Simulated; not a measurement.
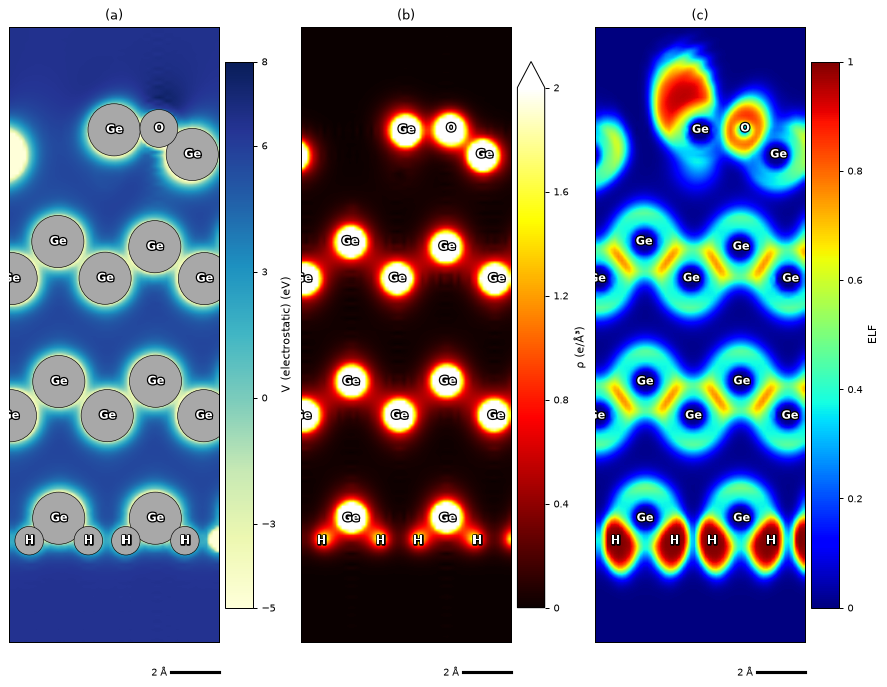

Figure. Ge$_{48}$H$_{8}$O (slab). (a) electrostatic potential (local pseudopotential plus Hartree) felt by an electron; (b) valence electron density; (c) ELF on the (100) plane of the calculation cell, a cut from vacuum to vacuum. Grey discs cover the atomic cores in the potential map.

All numbers below come from an electronic-structure code, DFT PBEsol, scalar-relativistic, plane waves, PAW.

Describe what can be read from this map.

The plane passes through Ge, H and O nuclei.
Ge–H (1.54 Å): ρ is about 1.1 e/Å³ halfway; the ELF climbs to about 1 towards the hydrogen.
Ge–O (1.75 Å): the density is about 1.1 e/Å³ at the midpoint; the ELF peaks at about 0.80 in the valence shell of O, 0.6 Å from its nucleus, and is about 0.50 at the midpoint.
Ge–Ge (2.44 Å): ρ is about 0.51 e/Å³ halfway; the ELF peaks at about 0.75 between the atoms; a shared electron pair.
Ge–O (1.86 Å): ρ at the midpoint is about 0.86 e/Å³; the ELF peaks at about 0.80 in the valence shell of O, 0.6 Å from its nucleus, and is about 0.45 at the midpoint.
Ge–Ge (2.48 Å): ρ is about 0.48 e/Å³ halfway; the ELF peaks at about 0.75 between the atoms: localised, covalent bonding.
The density dies away to nearly zero in the vacuum.
The ELF also peaks beside O, away from the bonds: lone-pair regions.
